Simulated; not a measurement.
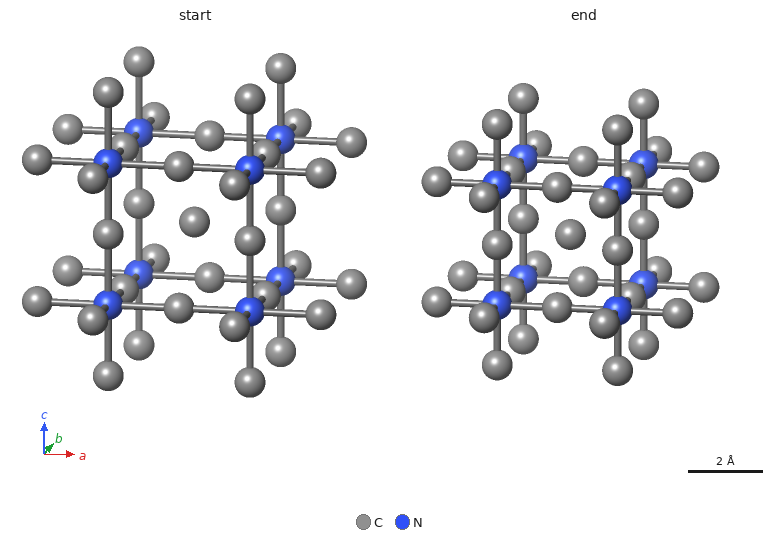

The structure of crystalline C4N (a generated structure, set up in Pm-3m) (coarse preliminary run) before (left) and after (right) a relaxation, at one scale.

Style: ball-and-stick. Shown: the cell of the calculation, slightly off an axis.

Theory: DFT PBE, scalar-relativistic, plane waves, PAW. Settings: plane-wave cutoff 420 eV; k-point mesh 4 × 4 × 4; occupations gaussian; smearing width 0.1 eV; no spin polarisation; cell and atoms relaxed; force threshold 0.04 eV/Å; at most 70 steps.

### What changed between the two?

No atom moves by more than 0.005 Å relative to the cell. The drawn cell changes as follows: a = b = c 3.920 → 3.329 Å (−15.1 %); the volume changes by −38.8 %. Near-neighbour distances that change, for instance: C–N 1.960 → 1.665 Å. The space group stays Pm-3m (No. 221). The energy falls by 3.137 eV per cell of the calculation in 5 accepted moves (7 points after the start). All forces vanish by symmetry, so only the cell relaxes. The pressure goes from −27.53 to −0.02 GPa. At 2 points the geometry stayed and the basis and grid were re-selected for the new cell (energy shift of 15.5 meV per cell of the calculation at most each time). The run took 4.5 s on 1 thread of Intel(R) Xeon(R) Platinum 8488C (Sapphire Rapids) (shared host), peak memory 0.36 GiB.

Limits of the set-up: the k-point mesh may be coarse for a cell with partly filled bands.
